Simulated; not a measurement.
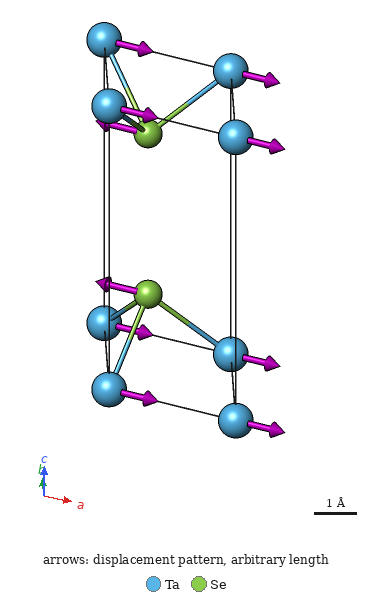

One vibrational mode of crystalline TaSe$_{2}$ (a generated structure) at the zone centre. The purple arrows are the displacements of the atoms (eigenvector over the root of the mass), of arbitrary overall length and sign. The picture is a ball-and-stick view of the cell of the calculation, seen from a free direction.

Computed with DFT PBE, scalar-relativistic, plane waves, PAW.

The input:
```yaml
crystal:
  lattice:
    - [3.4722644831, 0.0, 0.0]
    - [-1.7361322415, 3.007069251, 0.0]
    - [0.0, 0.0, 7.7354431305]
  atoms:
    - { symbol: Ta, position: [0.0, 0.0, 0.0] }
    - { symbol: Se, position: [0.3333333333, 0.6666666667, 0.216831839] }
    - { symbol: Se, position: [0.3333333333, 0.6666666667, 0.783168161] }
basis:
  ecutwfc: 420
kpoints:
  mp_grid: { grid: [18, 18, 6] }
hamiltonian:
  xc: pbe
scf:
  occupations: { method: fermi_dirac, width: 0.15 }
output:
  eigenvalues: true
phonons:
  method: dfpt
  eigenvectors: true
  qmesh: [2, 2, 1]
  temperatures: { t_max: 1000, t_step: 100 }
  qpath:
    path:
      - [[0.0, 0.0, 0.0], [0.5, 0.0, 0.0], [0.33333333, 0.33333333, 0.0], [0.0, 0.0, 0.0], [0.0, 0.0, 0.5], [0.5, 0.0, 0.5], [0.33333333, 0.33333333, 0.5], [0.0, 0.0, 0.5]]
      - [[0.5, 0.0, 0.5], [0.5, 0.0, 0.0]]
      - [[0.33333333, 0.33333333, 0.5], [0.33333333, 0.33333333, 0.0]]
    npoints: 8
```

Command:
```bash
dft run input.yaml --threads 1 --pin off --max-ram 3072MiB --backend cpu --events-out ev --progress --plain --runs-dir out
```

The frequencies depend somewhat on the k-mesh and the smearing.

Q: Describe the mode and give its frequency.

A: This is the E′ mode (doubly degenerate; one member of the set is drawn) at 196 cm⁻¹, optical level 2 of 4, counted from below, infrared- and Raman-active by symmetry. The Se sublattice moves against the Ta sublattice, along a; the kinetic energy is shared as Se 53 %, Ta 47 %. The crystal is a metal, so free carriers screen the infrared response.

Limits of the set-up: layers or molecules are held without a dispersion correction, so any spacing between them is unreliable.
